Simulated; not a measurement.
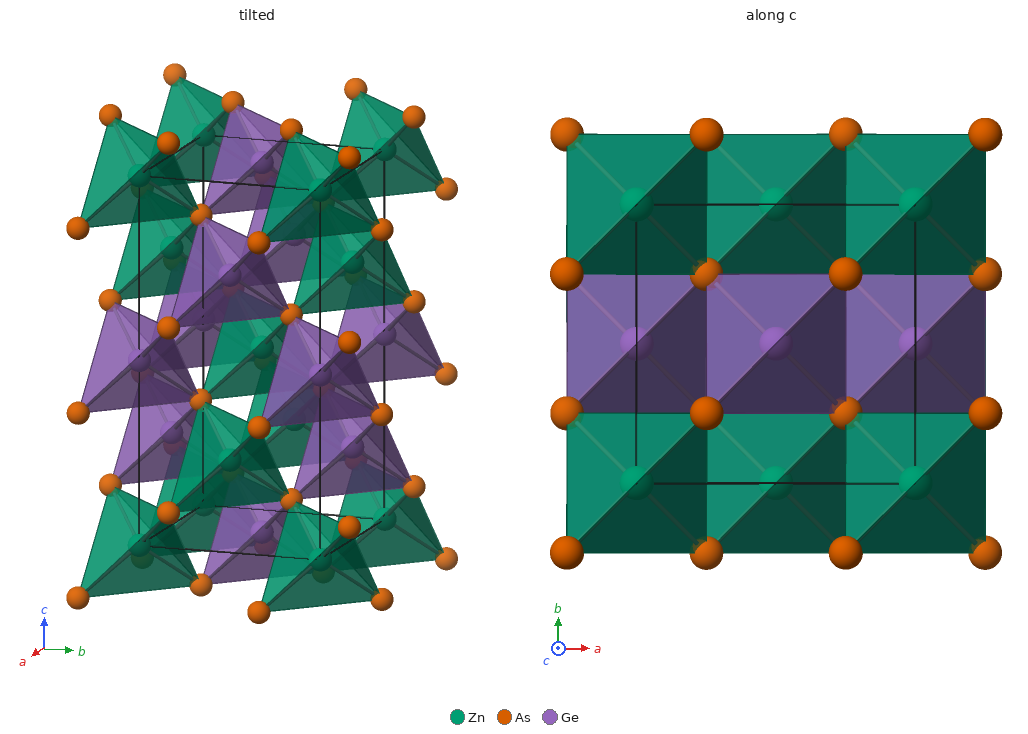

Structure drawing (polyhedral), viewed slightly off an axis and along the c axis. The frame is the conventional unit cell; atoms at its boundary are shown with their periodic copies. Some neighbours outside the box are added.

ZnGeAs2, chalcopyrite, space group I-42d (No. 122), a = 5.673 Å, b = 5.673 Å, c = 11.201 Å, α = 90.00°, β = 90.00°, γ = 90.00°. It goes back to a structure type filled with these elements by a generator (whether the compound takes this form wasn't checked). Earlier steps of the study may have refined or changed the cell and positions. It went into a calculation with the program.

This one geometry was computed with an electronic-structure code (DFT, plane waves, PAW) at five levels of theory: PBE with spin-orbit coupling, r2SCAN, HSE06, PBE0 and PBE. It was relaxed beforehand with r2SCAN.

Question: Which level gives the highest pressure at this volume, and what does that say about its equilibrium volume?

Answer: Highest: PBE with spin-orbit coupling (2.7 GPa) and PBE (2.7 GPa), which points to the largest equilibrium volume. Lowest, with the smallest volume: r2SCAN (0.0 GPa) and PBE0 (0.5 GPa). Levels within 0.5 GPa of each other can't be told apart.

Question: How does the band gap change with the level of theory?

Answer: PBE with spin-orbit coupling: a gap of 0.11 eV, direct; PBE: a gap of 0.19 eV, direct; r2SCAN: a gap of 0.60 eV, direct; HSE06: a gap of 1.04 eV, direct; PBE0: a gap of 1.60 eV, direct.

Question: Collect the results in a table.

Answer:
| level | cutoff (eV) | k-mesh of the run's cell | gap (eV) | pressure (GPa) |
| --- | --- | --- | --- | --- |
| PBE with spin-orbit coupling | 420 | 6×6×6 | 0.11 | 2.7 |
| r2SCAN | 500 | 6×6×6 | 0.60 | 0.0 |
| HSE06 | 420 | 4×4×4 | 1.04 | 0.7 |
| PBE0 | 420 | 4×4×4 | 1.60 | 0.5 |
| PBE | 420 | 6×6×6 | 0.19 | 2.7 |

Gaps are taken on the k-mesh, the band path or extra points of each run.
